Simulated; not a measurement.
Run report: AlAs, geometry relaxation

AlAs (P6₃mc, 4 atoms in the cell), computed with DFT PBE, scalar-relativistic, plane waves, PAW, no spin polarisation.

The structure was made by a generator, so it may or may not be a known phase. Figures and captions count atoms from 1; the log counts them from 0 in places.

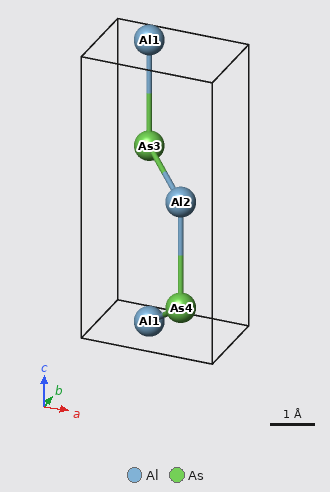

**Figure 1.** The input geometry (ball-and-stick view of the cell of the calculation, seen slightly off an axis; atoms are numbered from 1 in the order of the input). An atom can appear more than once, as a periodic image.

### Key numbers

```tsv
quantity	value
outcome	converged
space group (tolerance 0.01 Å)	P6₃mc (186)
electrons treated	36
free energy	−10789.2099 eV
Fermi energy	6.928 eV
gap on the k-point mesh	1.69 eV
pressure	0.00 GPa
final volume	93.98 Å³
largest force (length of the vector) at the end	0.001 eV/Å
final cell	a = 4.042 Å, b = 4.042 Å, c = 6.642 Å, α = 90.00°, β = 90.00°, γ = 120.00°
hardware	1 thread of Intel Xeon @ 2.50GHz (Skylake/Cascade Lake), 189 GiB of memory available, shared host
wall time	83 s
peak memory	0.42 GiB
```

### Input
```yaml
crystal:
  lattice:
    - [4.034512967, 0.0, 0.0]
    - [-2.0172564835, 3.4939907214, 0.0]
    - [0.0, 0.0, 6.6137014328]
  atoms:
    - { symbol: Al, position: [0.3333333333, 0.6666666667, 0.9998049709] }
    - { symbol: Al, position: [0.6666666667, 0.3333333333, 0.4998049709] }
    - { symbol: As, position: [0.3333333333, 0.6666666667, 0.6241950191] }
    - { symbol: As, position: [0.6666666667, 0.3333333333, 0.1241950191] }
basis:
  ecutwfc: 420
kpoints:
  mp_grid: { grid: [12, 12, 4] }
hamiltonian:
  xc: pbe
scf:
  occupations: { method: gaussian, width: 0.02 }
output:
  forces: true
  stress: true
  eigenvalues: true
  write_density: true
  write_potential: true
  elf: true
  volumetric_format: npy
relax:
  adjacent_minimum: "off"
  f_tol: 0.01
  max_steps: 80
  cell: { stress_tol: 0.05 }
```

Launched with:
```bash
dft run input.yaml --threads 1 --pin off --max-ram 2560MiB --backend cpu --events-out ev --progress --plain --runs-dir out
```

### What the program printed
```
Engine: dft, x86_64-unknown-linux-gnu
Pseudopotentials: kind: paw
Pseudopotential: Al, paw, valence charge 3, recommended cutoff 420 eV (normal), Al.paw
Pseudopotential: As, paw, valence charge 15, recommended cutoff 420 eV (normal), As.paw
Functional definition: PBE
  parameter kappa = 0.804
  parameter beta = 0.06672455060314922
  exchange = pbe_x(kappa = kappa, mu = beta*pi^2/3)
  correlation = pbe_c(beta = beta)
Crystal: 4 atoms, lattice volume = 93.230 Å³
Basis set: ecut = 420 eV, 1811 PW (Γ), exchange–correlation on 54×54×90 points (8 copies of the dense FFT grid, shifted against one another)
Bands: 22, of which v1, the nominal top of the filled ones, is band 18 counted from 1 (17 counted from 0)
Symmetry: 12 space group operations
Space group: P63mc (ITA 186), of the structure as read, at distance tolerance 4.5e-5 Å
k-points: 57 of 576 (time reversal used)
Non-local potential: Al, projectors of the file, l = 0: 2, l = 1: 2, l = 2: 1
Non-local potential: As, projectors of the file, l = 0: 2, l = 1: 2, l = 2: 3, l = 3: 1
PAW form: soft (Blöchl's): semilocal exchange-correlation on the pseudo side does not see the compensation charge
PAW one-centre angular grid: Al, 110 points (default); XC on 64 Gauss nodes
PAW one-centre angular grid: As, 590 points (default); XC on 64 Gauss nodes
Initial density: superposition of atomic densities (neutral atoms: chi_scale 0, normalization atom), corrected by the library's trained network
Initial wavefunctions: pseudopotential atomic-orbital guess
Functional: x = pbe(κ = 0.804, μ = 0.2195149727645171), c = pbe(β = 0.06672455060314922)
SCF iter   1: F=—  HF=-10789.209443 eV  |F-HF|=—  |Δ(HF+E_count)|=         —  Δρ=1.41e-3  dr2=3.38e-3  ethr=1.77e-3  ⟨swp⟩=6.2  Hψ=6207  notcnv=0
preconditioner: auto → Resta (q_TF=auto, 2.328 Å⁻¹)  ε∞=4.4  [insulator: Δε(μ)=1.686 eV  Ē_g=8.286 eV  σ=0.020 eV  W_gap=1.00  n_scr=22 (ndim 8)  ℏωp=15.4 eV  f_vac=0.020  D(μ)=0.00/eV (n_scr^D=0)  ε∞_Penn≈4.4]
SCF iter   2: F=—  HF=-10789.208384 eV  |F-HF|=—  |Δ(HF+E_count)|=   1.06e-3  Δρ=7.54e-4  dr2=9.75e-4  ethr=9.38e-6  ⟨swp⟩=2.0  Hψ=1998  notcnv=0
SCF iter   3: F=—  HF=-10789.208362 eV  |F-HF|=—  |Δ(HF+E_count)|=   2.22e-5  Δρ=1.76e-4  dr2=3.74e-5  ethr=2.71e-6  ⟨swp⟩=2.1  Hψ=1988  notcnv=0
SCF iter   4: F=—  HF=-10789.208280 eV  |F-HF|=—  |Δ(HF+E_count)|=   8.22e-5  Δρ=8.71e-5  dr2=1.34e-5  ethr=1.04e-7  ⟨swp⟩=2.0  Hψ=2280  notcnv=0
SCF iter   5: F=—  HF=-10789.208284 eV  |F-HF|=—  |Δ(HF+E_count)|=   4.63e-6  Δρ=3.92e-5  dr2=2.78e-6  ethr=3.73e-8  ⟨swp⟩=2.9  Hψ=2315  notcnv=0
SCF iter   6: F=—  HF=-10789.208286 eV  |F-HF|=—  |Δ(HF+E_count)|=   1.28e-6  Δρ=9.14e-6  dr2=1.19e-7  ethr=7.72e-9  ⟨swp⟩=2.0  Hψ=2280  notcnv=0
SCF iter   7: F=-10789.208286 eV  HF=-10789.208286 eV  |F-HF|=5.46e-9  |Δ(HF+E_count)|=   1.62e-7  Δρ=1.65e-6  dr2=3.48e-9  ethr=2.78e-10  ⟨swp⟩=8.7  Hψ=7793  notcnv=0
SCF 1 converged in 7 iterations: F = -10789.208286 eV  dr2 = 3.48e-9
  greatest PAW one-centre occupation: 0.999 electrons in one spin orbital (limit 2), on the As atom at site 3 (counted from 0), in its partial waves of l = 2
relax step   1: F+E_penalty+E_count = -10789.20828590 eV  Δ(F+E_penalty+E_count) = +0.000e0 eV  max|allowed force component| = 4.035e-2 eV/Å  Δτ_max = 0.0000 Å  P = +0.546 GPa  Ω = 93.230 Å³  (7 SCF iters, dr2 threshold 1.00e-7 eV, accepted)
Crystal: 4 atoms, lattice volume = 93.918 Å³
Initial density: handed on by an earlier stage of this run
Initial wavefunctions: those handed on with the density
iter 1 solved again at ethr=6.45e-7 eV; its pass at ethr=3.10e-3 eV (dr2=2.32e-4 eV) is discarded
SCF iter   1: F=—  HF=-10789.209791 eV  |F-HF|=—  |Δ(HF+E_count)|=         —  Δρ=4.39e-4  dr2=2.46e-4  ethr=6.45e-7  ⟨swp⟩=2.0  Hψ=6999  notcnv=0
preconditioner: auto → Resta (q_TF=auto, 2.325 Å⁻¹)  ε∞=4.4  [insulator: Δε(μ)=1.709 eV  Ē_g=8.264 eV  σ=0.020 eV  W_gap=1.00  n_scr=22 (ndim 8)  ℏωp=15.3 eV  f_vac=0.021  D(μ)=0.00/eV (n_scr^D=0)  ε∞_Penn≈4.4]
SCF iter   2: F=—  HF=-10789.209684 eV  |F-HF|=—  |Δ(HF+E_count)|=   1.07e-4  Δρ=2.64e-4  dr2=9.29e-5  ethr=6.45e-7  ⟨swp⟩=1.0  Hψ=1254  notcnv=0
SCF iter   3: F=—  HF=-10789.209674 eV  |F-HF|=—  |Δ(HF+E_count)|=   9.88e-6  Δρ=4.65e-5  dr2=3.14e-6  ethr=2.58e-7  ⟨swp⟩=2.2  Hψ=1849  notcnv=0
SCF iter   4: F=—  HF=-10789.209673 eV  |F-HF|=—  |Δ(HF+E_count)|=   1.10e-6  Δρ=2.74e-5  dr2=8.35e-7  ethr=1.11e-9  ⟨swp⟩=10.1  Hψ=11157  notcnv=0
SCF iter   5: F=-10789.209674 eV  HF=-10789.209674 eV  |F-HF|=6.49e-8  |Δ(HF+E_count)|=   1.05e-6  Δρ=5.20e-6  dr2=3.62e-8  ethr=1.11e-9  ⟨swp⟩=9.3  Hψ=8311  notcnv=0
SCF 2 converged in 5 iterations: F = -10789.209674 eV  dr2 = 3.62e-8
  greatest PAW one-centre occupation: 0.999 electrons in one spin orbital (limit 2), on the As atom at site 2 (counted from 0), in its partial waves of l = 2
relax step   2: F+E_penalty+E_count = -10789.20967440 eV  Δ(F+E_penalty+E_count) = -1.389e-3 eV  max|allowed force component| = 3.173e-3 eV/Å  Δτ_max = 0.0045 Å  P = +0.036 GPa  Ω = 93.918 Å³  energy of the carried Pulay correction = -1.197e-4 eV  (5 SCF iters, dr2 threshold 4.00e-7 eV, accepted)
Crystal: 4 atoms, lattice volume = 93.976 Å³
iter 1 solved again at ethr=3.16e-8 eV; its pass at ethr=3.10e-3 eV (dr2=1.14e-5 eV) is discarded
SCF iter   1: F=—  HF=-10789.209805 eV  |F-HF|=—  |Δ(HF+E_count)|=         —  Δρ=1.10e-4  dr2=1.81e-5  ethr=3.16e-8  ⟨swp⟩=2.1  Hψ=6856  notcnv=0
preconditioner: auto → Resta (q_TF=auto, 2.325 Å⁻¹)  ε∞=4.4  [insulator: Δε(μ)=1.695 eV  Ē_g=8.263 eV  σ=0.020 eV  W_gap=1.00  n_scr=22 (ndim 8)  ℏωp=15.3 eV  f_vac=0.020  D(μ)=0.00/eV (n_scr^D=0)  ε∞_Penn≈4.4]
SCF iter   2: F=—  HF=-10789.209736 eV  |F-HF|=—  |Δ(HF+E_count)|=   6.90e-5  Δρ=6.44e-5  dr2=6.51e-6  ethr=3.16e-8  ⟨swp⟩=2.1  Hψ=1535  notcnv=0
SCF iter   3: F=—  HF=-10789.209734 eV  |F-HF|=—  |Δ(HF+E_count)|=   1.83e-6  Δρ=7.75e-6  dr2=7.94e-8  ethr=1.81e-8  ⟨swp⟩=2.0  Hψ=1709  notcnv=0
SCF iter   4: F=-10789.209734 eV  HF=-10789.209734 eV  |F-HF|=9.02e-9  |Δ(HF+E_count)|=   4.94e-8  Δρ=2.56e-6  dr2=7.87e-9  ethr=5.99e-11  ⟨swp⟩=7.9  Hψ=7908  notcnv=0
SCF 3 converged in 4 iterations: F = -10789.209734 eV  dr2 = 7.87e-9
relax step   3: F+E_penalty+E_count = -10789.20973425 eV  Δ(F+E_penalty+E_count) = -5.985e-5 eV  max|allowed force component| = 8.332e-4 eV/Å  Δτ_max = 0.0011 Å  P = -0.004 GPa  Ω = 93.976 Å³  energy of the carried Pulay correction = -1.297e-4 eV  (4 SCF iters, dr2 threshold 2.16e-8 eV, accepted)
Basis set: ecut = 420 eV, 1811 PW (Γ), exchange–correlation on 60×60×90 points (8 copies of the dense FFT grid, shifted against one another)
Initial wavefunctions: pseudopotential atomic-orbital guess (no wavefunctions were taken with the density)
iter 1 solved again at ethr=3.79e-8 eV; its pass at ethr=3.10e-3 eV (dr2=1.36e-5 eV) is discarded
SCF iter   1: F=—  HF=-10789.209839 eV  |F-HF|=—  |Δ(HF+E_count)|=         —  Δρ=7.32e-6  dr2=1.30e-8  ethr=3.79e-8  ⟨swp⟩=3.0  Hψ=9349  notcnv=0
preconditioner: auto → Resta (q_TF=auto, 2.325 Å⁻¹)  ε∞=4.4  [insulator: Δε(μ)=1.695 eV  Ē_g=8.263 eV  σ=0.020 eV  W_gap=1.00  n_scr=22 (ndim 8)  ℏωp=15.3 eV  f_vac=0.021  D(μ)=0.00/eV (n_scr^D=0)  ε∞_Penn≈4.4]
SCF iter   2: F=—  HF=-10789.209870 eV  |F-HF|=—  |Δ(HF+E_count)|=   3.12e-5  Δρ=3.99e-6  dr2=5.10e-9  ethr=3.61e-11  ⟨swp⟩=2.2  Hψ=2299  notcnv=0
SCF iter   3: F=—  HF=-10789.209870 eV  |F-HF|=—  |Δ(HF+E_count)|=   1.28e-7  Δρ=5.58e-7  dr2=3.83e-10  ethr=1.42e-11  ⟨swp⟩=2.0  Hψ=1710  notcnv=0
SCF iter   4: F=—  HF=-10789.209870 eV  |F-HF|=—  |Δ(HF+E_count)|=  1.56e-10  Δρ=3.55e-7  dr2=1.54e-10  ethr=1.06e-12  ⟨swp⟩=2.0  Hψ=2280  notcnv=0
SCF iter   5: F=-10789.209870 eV  HF=-10789.209870 eV  |F-HF|=4.00e-11  |Δ(HF+E_count)|=  6.91e-10  Δρ=1.10e-7  dr2=1.50e-11  ethr=1.00e-12  ⟨swp⟩=4.0  Hψ=5470  notcnv=0
SCF 4 converged in 5 iterations: F = -10789.209870 eV  dr2 = 1.50e-11
relax step   4: F+E_penalty+E_count = -10789.20987007 eV  Δ(F+E_penalty+E_count) = -1.358e-4 eV  max|allowed force component| = 8.253e-4 eV/Å  Δτ_max = 0.0000 Å  P = -0.002 GPa  Ω = 93.976 Å³  stress off target by 3.99e-3 GPa  SCF on the basis re-selected at this cell (its energy is not comparable with the rows above)  (5 SCF iters)
```

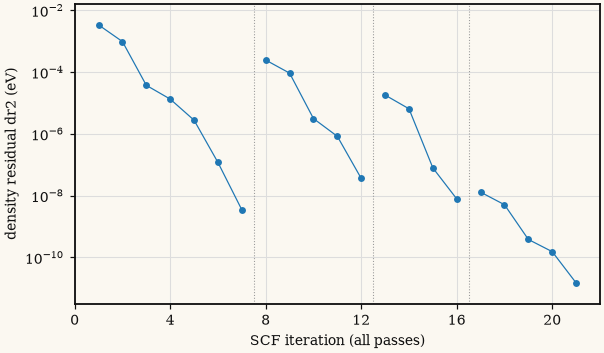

**Figure 2.** Convergence of the self-consistent field: density residual dr2 against the SCF iteration. The dotted lines part the SCF passes of the relaxation: geometry steps, rejected trials and re-solves on a re-selected basis. The passes take 7, 5, 4 and 5 iterations.

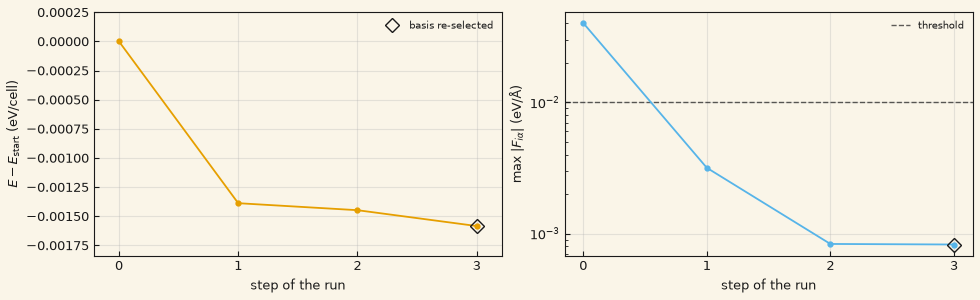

**Figure 3.** Progress of the relaxation, step by step (the first geometry is step 0 here and step 1 in the log). After 2 geometry steps the energy has fallen by 1.4 meV per cell of the calculation. The largest force component goes from 0.04 to 0.00082 eV/Å. The pressure goes from 0.55 to 0.00 GPa. No atom moves by more than 0.005 Å relative to the cell. Cell: a = b 4.035 → 4.042 Å (+0.2 %), c 6.614 → 6.642 Å (+0.4 %). Volume +0.8 %. Distances before and after: Al1–As4 2.470 → 2.478 Å. The space group stays P6_3mc (No. 186). A last SCF at the same geometry on a re-selected plane-wave basis shifts the energy by −0.1 meV per cell of the calculation. (Atoms are counted from 1 in the order of the input.)

```
basis re-selected at this cell: Δ(F+E_penalty+E_count) = -1.358e-4 eV, ΔP = +0.002 GPa vs the last step (what re-selecting the basis moved, of the pressure what is left beyond the Pulay correction that the steps carried, after the strain that the cell walked since its last selection, with what the two solves' SCF thresholds leave and, on support functions, any second-order correction that the steps lacked; it is no measure of the basis error at this ecutwfc). The dense FFT grid was sized anew with the basis: this SCF ran on 30×30×45 points, the steps before it on 27×27×45, so part of this shift can come from that change (see relax.cell in the input reference). This SCF's stress stands 3.99e-3 GPa from its target on what of the cell is left free (relax.cell.stress_tol is 5.00e-2 GPa) and its largest allowed force component is 8.25e-4 eV/Å (relax.f_tol is 1.00e-2 eV/Å): within both
SCF converged after 5 iterations
Free energy (F): -10789.209870 eV
Harris-Foulkes:  -10789.209870 eV  (|F-HF|=4.00e-11)
Internal energy: -10789.209870 eV  (E = F + TS)
E sigma→0 (E₀):  -10789.209870 eV
Fermi energy:    6.927599 eV
--- Per-component energies (eV) ---
  E_band       = -545.027469
  E_kinetic    = 251.609827
  E_local      = -4285.440440  (includes V_loc(G=0)·N_el)
  E_nonlocal   = -1320.113006
  E_hartree    = 2284.760105
  E_xc         = -237.305186
  E_vxc        = -215.710590  (∫ρ·V_xc dr)
  E_paw        = -4606.078382  (= ΣΔE_a)
  E_vpaw       = 455.106479  (= ΣTr[D̂ρ^β])
  E_aug_tail   = 0.000012  (compensation charges beyond the density's cutoff)
  E_ewald      = -2876.642801
  E_smearing   = -0.000000  (= −TS)
  E_closure    = -0.000000  (closes the sum)
  Σ components = -10789.209870   (vs F -10789.209870, Δ=0.00e0)
--- Forces (eV/Å), atoms counted from 1 ---
  atom   1  Al    -0.00000000    -0.00000000    -0.00082457
  atom   2  Al    -0.00000000     0.00000000    -0.00082457
  atom   3  As     0.00000000    -0.00000000     0.00082594
  atom   4  As     0.00000000     0.00000000     0.00082594
  max |Σ_I F_I| component: 2.75e-6 eV/Å
--- Stress (GPa, compression-positive) ---
       -0.003986       0.000000       0.000000
        0.000000      -0.003986       0.000000
        0.000000       0.000000       0.001906
  P = ⅓ Tr σ = -0.0020 GPa (-0.020 kbar)
--- Band table (eV; the first three rows and the last of 57) ---
  k-point 0: bands = ["-28.3847", "-28.3844", "-28.3825", "-28.3825", "-28.3821", "-28.3821", "-28.3737", "-28.3737", "-28.3732", "-28.3732", "-5.6940", "-4.3585", "0.5676", "5.1388", "5.1388", "5.9599", "6.0801", "6.0801", "7.7749", "7.8700", "10.0312", "10.0312"]
  k-point 1: bands = ["-28.3846", "-28.3845", "-28.3824", "-28.3824", "-28.3821", "-28.3821", "-28.3737", "-28.3737", "-28.3733", "-28.3733", "-5.5482", "-4.6299", "1.1672", "4.5318", "5.2536", "5.2536", "5.9129", "5.9129", "7.9756", "8.8400", "10.1734", "10.1734"]
  k-point 2: bands = ["-28.3846", "-28.3846", "-28.3823", "-28.3823", "-28.3823", "-28.3823", "-28.3735", "-28.3735", "-28.3735", "-28.3735", "-5.1453", "-5.1453", "2.6426", "2.6426", "5.5579", "5.5579", "5.5579", "5.5579", "8.5196", "8.5196", "10.6087", "10.6087"]
  k-point 56: bands = ["-28.3839", "-28.3839", "-28.3821", "-28.3821", "-28.3819", "-28.3819", "-28.3733", "-28.3733", "-28.3733", "-28.3733", "-3.9461", "-3.9461", "0.8173", "0.8173", "2.7777", "2.7777", "4.8050", "4.8050", "8.7442", "8.7442", "10.6846", "10.6846"]
--- Relaxed structure (3 steps of the walk, 3 accepted, 1 SCFs on fresh bases) ---
  F+E_penalty+E_count = -10789.20987007 eV   max|allowed force component| = 8.253e-4 eV/Å   (the final SCF, on the basis selected at the relaxed cell)
  cell:  # Å, volume = 93.9758 Å³
    - [4.041930664905477, 0.0, 0.0]
    - [-2.0209653324527386, 3.5004146361434705, 2.4733856292746617e-35]
    - [5.852274442300937e-36, -2.3409097769203748e-35, 6.642136159161113]
  atoms:
    - { symbol: Al, position: [0.3333333333333332, 0.6666666666666664, 0.9992912275227858] }
    - { symbol: Al, position: [0.6666666666666666, 0.3333333333333332, 0.4992912275227859] }
    - { symbol: As, position: [0.3333333333333332, 0.6666666666666664, 0.6247087624772141] }
    - { symbol: As, position: [0.6666666666666666, 0.3333333333333332, 0.1247087624772141] }
```

### Trajectory as extended XYZ (Å, eV, eV/Å), 4 frames, from step=1 to step=4
```
4
Lattice="4.0345 0.0000 0.0000 -2.0173 3.4940 0.0000 0.0000 0.0000 6.6137" Properties=species:S:1:pos:R:3:forces:R:3 step=1 energy=-10789.20829 pressure_GPa=0.55
Al    0.0000    2.3293    6.6124    0.0000   0.0000  -0.0404
Al    2.0173    1.1647    3.3056    0.0000   0.0000  -0.0404
As    0.0000    2.3293    4.1282    0.0000   0.0000   0.0404
As    2.0173    1.1647    0.8214    0.0000   0.0000   0.0404
4
Lattice="4.0387 0.0000 0.0000 -2.0193 3.4976 0.0000 0.0000 0.0000 6.6488" Properties=species:S:1:pos:R:3:forces:R:3 step=2 energy=-10789.20967 pressure_GPa=0.04
Al    0.0000    2.3317    6.6430    0.0000   0.0000   0.0032
Al    2.0193    1.1659    3.3186    0.0000   0.0000   0.0032
As    0.0000    2.3317    4.1547    0.0000   0.0000  -0.0032
As    2.0193    1.1659    0.8303    0.0000   0.0000  -0.0032
4
Lattice="4.0419 0.0000 0.0000 -2.0210 3.5004 0.0000 0.0000 0.0000 6.6421" Properties=species:S:1:pos:R:3:forces:R:3 step=3 energy=-10789.20973 pressure_GPa=-0.00
Al    0.0000    2.3336    6.6374    0.0000   0.0000  -0.0008
Al    2.0210    1.1668    3.3164    0.0000   0.0000  -0.0008
As    0.0000    2.3336    4.1494    0.0000   0.0000   0.0008
As    2.0210    1.1668    0.8283    0.0000   0.0000   0.0008
4
Lattice="4.0419 0.0000 0.0000 -2.0210 3.5004 0.0000 0.0000 0.0000 6.6421" Properties=species:S:1:pos:R:3:forces:R:3 step=4 energy=-10789.20987 pressure_GPa=-0.00
Al    0.0000    2.3336    6.6374    0.0000   0.0000  -0.0008
Al    2.0210    1.1668    3.3164    0.0000   0.0000  -0.0008
As    0.0000    2.3336    4.1494    0.0000   0.0000   0.0008
As    2.0210    1.1668    0.8283    0.0000   0.0000   0.0008
```

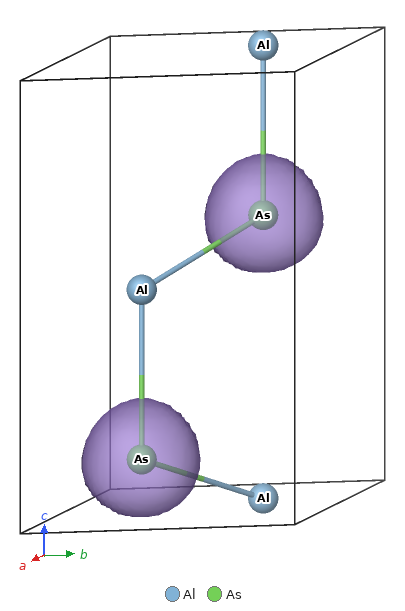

**Figure 4.** Isosurface of the valence pseudo-density at 0.8 e/Å³ (purple), seen slightly off an axis. Sticks mark near contacts. The outline is the cell set on symmetry axes. At this value the density breaks into separate islands; it holds about 60 % of the electrons treated as valence. It is pinched off along the Al–As (2.48 Å) contacts. On the grid the lowest density along these lines, outside the cores, is 0.34 e/Å³ (Al–As, 2.48 Å). The plotted fields are those of the smooth pseudo-waves, so they aren't physical inside the PAW spheres.

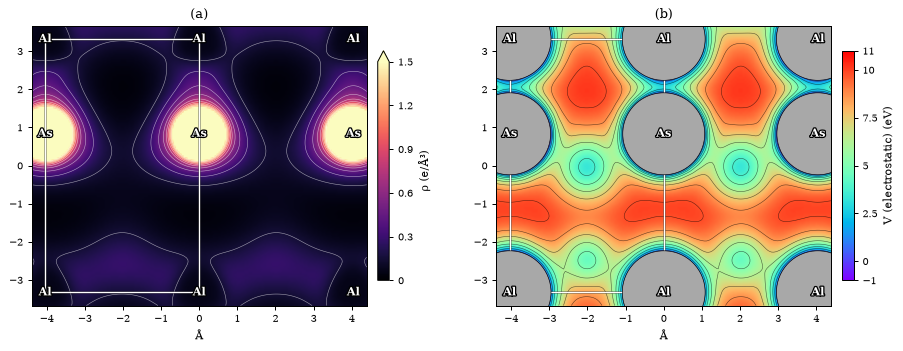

**Figure 5.** (a) valence charge density (pseudo); (b) electrostatic potential energy of an electron on the (010) plane of the conventional cell. Grey discs, where drawn, cover atomic cores. Atoms in the plane: Al and As. Al–As (2.49 Å): ρ at the midpoint is about 0.46 e/Å³. Away from the nuclei the density in this plane falls to 0.03 e/Å³ at its lowest. Outside the cores the potential energy rises away from the atoms and is highest about 2.3 Å from the nearest atoms; outside the discs it spans about 10 eV, and its zero is arbitrary.
